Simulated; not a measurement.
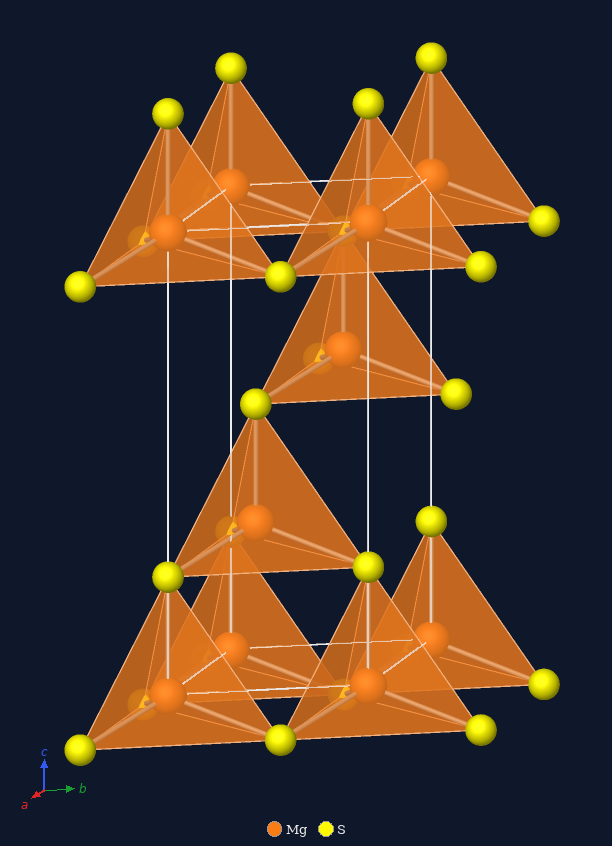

Shown here is a polyhedral view of the crystal, taken slightly off an axis. The lines enclose the conventional unit cell; boundary atoms appear with their images. Some atoms of the next cells are drawn as well.

MgS, space group R3m (No. 160), a = 4.124 Å, b = 4.124 Å, c = 9.590 Å, α = 90.00°, β = 90.00°, γ = 120.00°. The initial geometry was a structure type filled with these elements by a generator (whether the compound takes this form wasn't checked). The cell was then strained or its atoms displaced on purpose. It went into a calculation with the program.

This one geometry was computed with an electronic-structure code (DFT, plane waves, PAW) at three levels of theory: r2SCAN, PBE and HSE06. It was relaxed with r2SCAN and then strained.

Q: How does the band gap change with the level of theory?

A: PBE: a gap of 3.07 eV, direct; r2SCAN: a gap of 3.73 eV, direct; HSE06: a gap of 4.11 eV, direct.

Q: Collect the results in a table.

A:
| level | cutoff (eV) | k-mesh of the run's cell | gap (eV) | pressure (GPa) |
| --- | --- | --- | --- | --- |
| r2SCAN | 500 | 8×8×8 | 3.73 | -2.1 |
| PBE | 420 | 8×8×8 | 3.07 | -1.0 |
| HSE06 | 420 | 6×6×6 | 4.11 | -2.1 |

Gaps are taken on the k-mesh, the band path or extra points of each run.

Wall times with 2 atoms in the input: PBE single point, 1.4 s on 2 threads; r2SCAN single point, 3.3 s on 2 threads; HSE06 single point, 38 s on one NVIDIA H100 GPU, with 2 threads. They ran on 2 threads of AMD EPYC 7R13 (Zen 3), plus one NVIDIA H100 GPU for one of the runs. This isn't a like-for-like benchmark. The hosts were shared, so the times are rough. The program was a development build.
